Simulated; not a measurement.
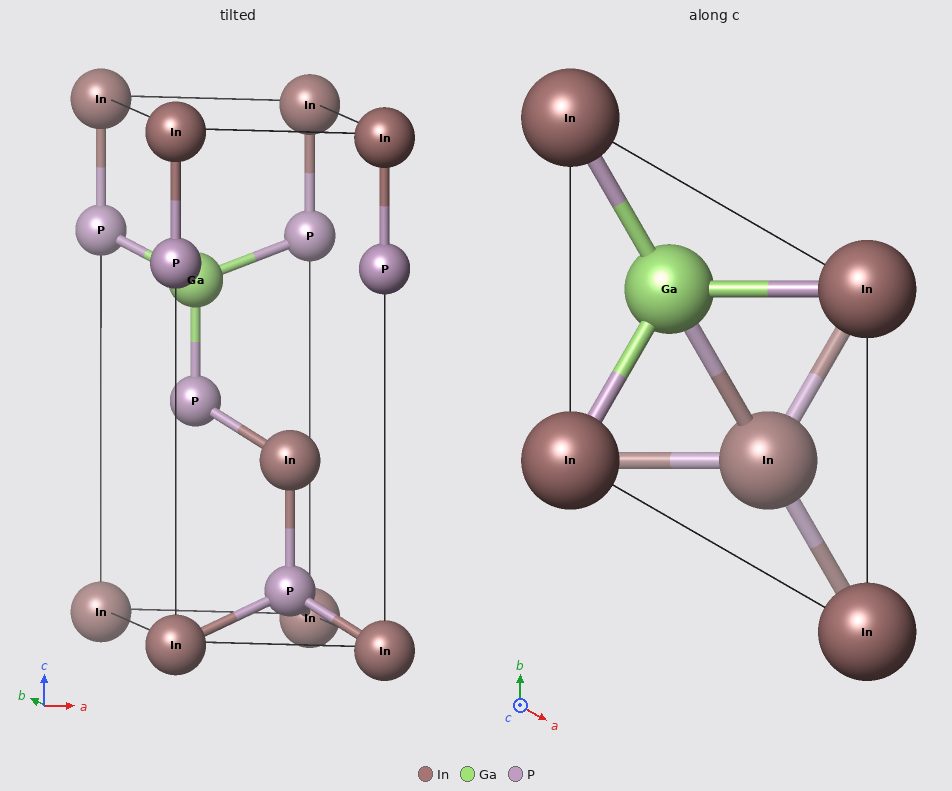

Ball-and-stick drawing of the structure, looking slightly off an axis and along the c axis. Atoms at the boundary of the conventional unit cell (the box) are drawn once for each face, edge or corner they touch. Cell: a = 4.11 Å, b = 4.11 Å, c = 10.10 Å, α = 90.00°, β = 90.00°, γ = 120.00°.

The initial geometry was a structure type filled with these elements by a generator (whether the compound takes this form wasn't checked). Earlier steps of the study may have refined or changed the cell and positions. It was the input of a calculation with the program.

Notes on the structure:

The solid is In2GaP3. The atoms follow space group P3m1 (No. 156); the Bravais lattice is primitive hexagonal. The cell holds 6 atoms (2 In, 1 Ga, 3 P), Z = 1. Each In atom has four P in a tetrahedral arrangement at about 2.5 Å around it. Ga is linked to four P in a tetrahedral arrangement at about 2.4 to 2.5 Å. P takes three kinds of site: 1a with three Ga and one In in a tetrahedral arrangement (about 2.5 Å to Ga, 2.6 Å to In); 1b with three In and one Ga in a distorted tetrahedral arrangement (about 2.5 Å to In, 2.4 Å to Ga); 1c with four In in a tetrahedral arrangement at about 2.5 Å. The bonds build a three-dimensional framework.

Setup: DFT PBE, scalar-relativistic, plane waves, PAW; plane waves up to 420 eV, a 12×12×4 sampling of the Brillouin zone, Gaussian smearing of 0.02 eV, no spin polarisation.

Predict the gap.

A semiconductor at this level, with a gap of 0.42 eV, direct.

Predict the Bader charges.

In +0.88 e; Ga +0.83 e; P -0.89 to -0.83 e.

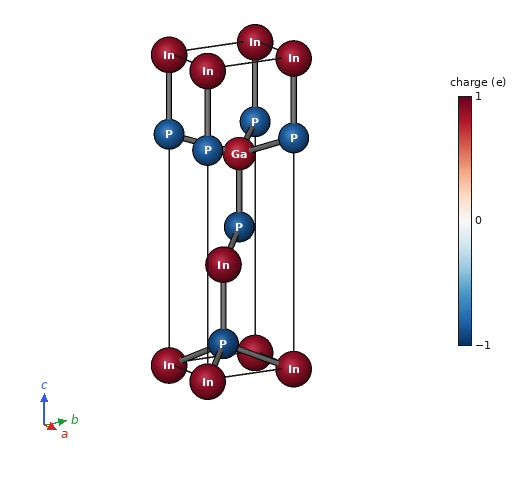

The atoms coloured by those charges. The run's cell of 6 atoms is drawn.

Is this an equilibrium geometry for the method given?

Yes. The largest force is 0.01 eV/Å. The pressure is 0.0 GPa, close to zero.

Time and hardware: the PBE single point behind this (6 atoms in its input) took 4.2 min (wall time) on one thread of Arm Neoverse V2, with a peak memory of 0.92 GiB. The command was `dft run input.yaml --threads 1 --pin off --max-ram 2560MiB --backend cpu --events-out ev --progress --plain --runs-dir out`. The host was shared, so the time is rough. The program was a development build.
